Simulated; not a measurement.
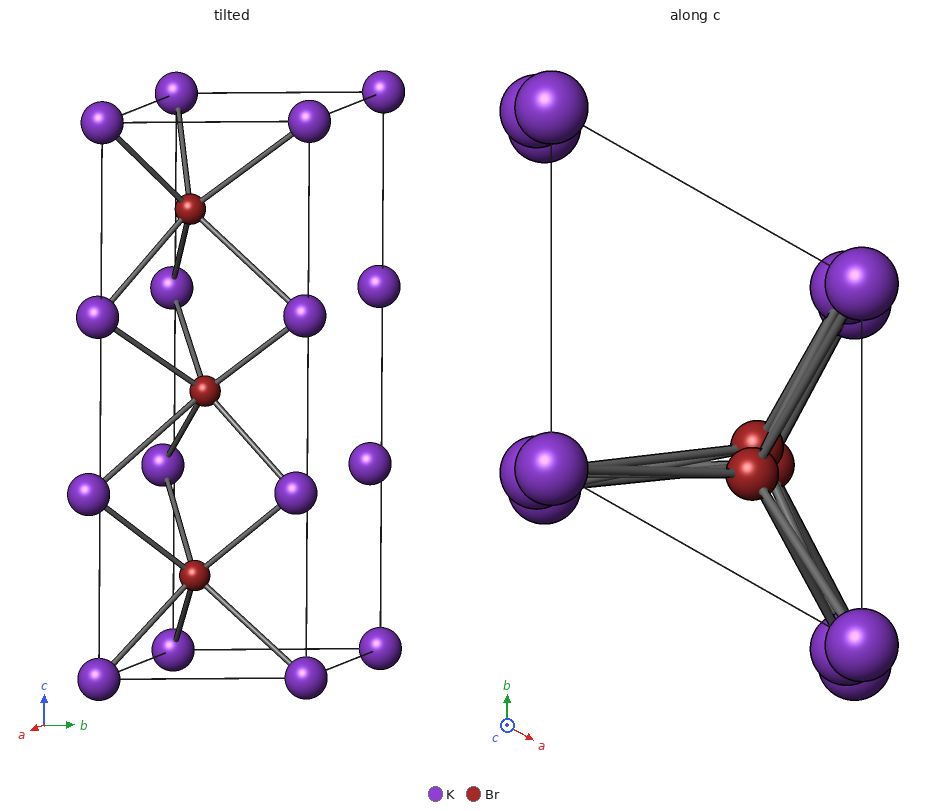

Drawn in the ball-and-stick manner and seen slightly off an axis and along the c axis. Lines trace the edges of the unit cell. Cell: a = 4.65 Å, b = 4.71 Å, c = 12.62 Å, α = 90.47°, β = 90.93°, γ = 119.59°.

Provenance: a generated cell, made by putting these elements into a known structure type (the compound may or may not exist in this form), with the atoms shaken; not relaxed. The program was used for an electronic-structure calculation on it.

> Notes on the structure:

It has the composition KBr. The space group is P1: only translations remain. It is a distorted form of a primitive hexagonal structure, space group P-6m2 (No. 187) within 0.60 Å: tungsten carbide (WC) type. With Z = 3, the cell contains 3 K, 3 Br. The coordination shell of K holds six Br in a distorted trigonal prismatic arrangement at about 3.0 to 3.8 Å. The Br atoms are each bonded to six K in a distorted trigonal prismatic arrangement at about 3.0 to 3.8 Å. The bonds build a three-dimensional framework.

Level of theory and settings: unnamed code, DFT, PAW plane waves, r2SCAN, E_cut = 500 eV, k-points about 0.31 Å⁻¹ apart, Fermi-Dirac smearing of 0.1 eV, no spin polarisation.

> Is it conducting or gapped at this level?

An insulator at this level, with a gap of 4.52 eV on the k-mesh.

> State the Bader charges by element.

K +0.86 e; Br -0.86 e.

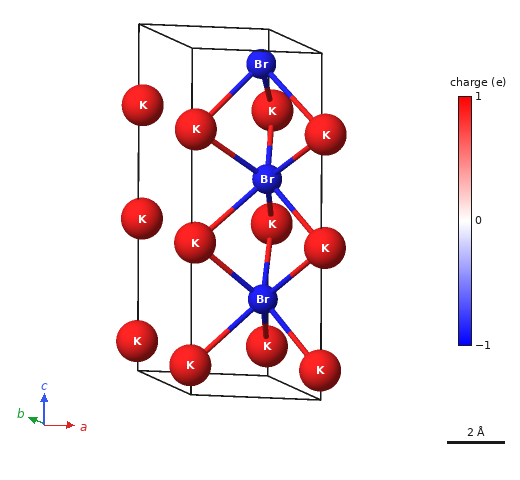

The atoms coloured by those charges. The run's cell of 6 atoms is drawn in a reduced setting, so axes and origin can differ from the first picture.

> Is the structure relaxed at this level of theory?

No. The largest force is 0.66 eV/Å. The pressure is -0.7 GPa, so the cell would contract.

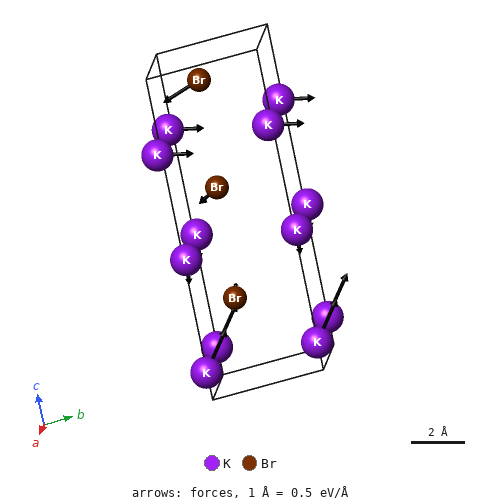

The forces as arrows. The run's cell of 6 atoms is drawn in a reduced setting, so axes and origin can differ from the first picture.

Timing: the run behind this (6 atoms in its input) took 73 s on one thread (processor not recorded). The program was a development build.
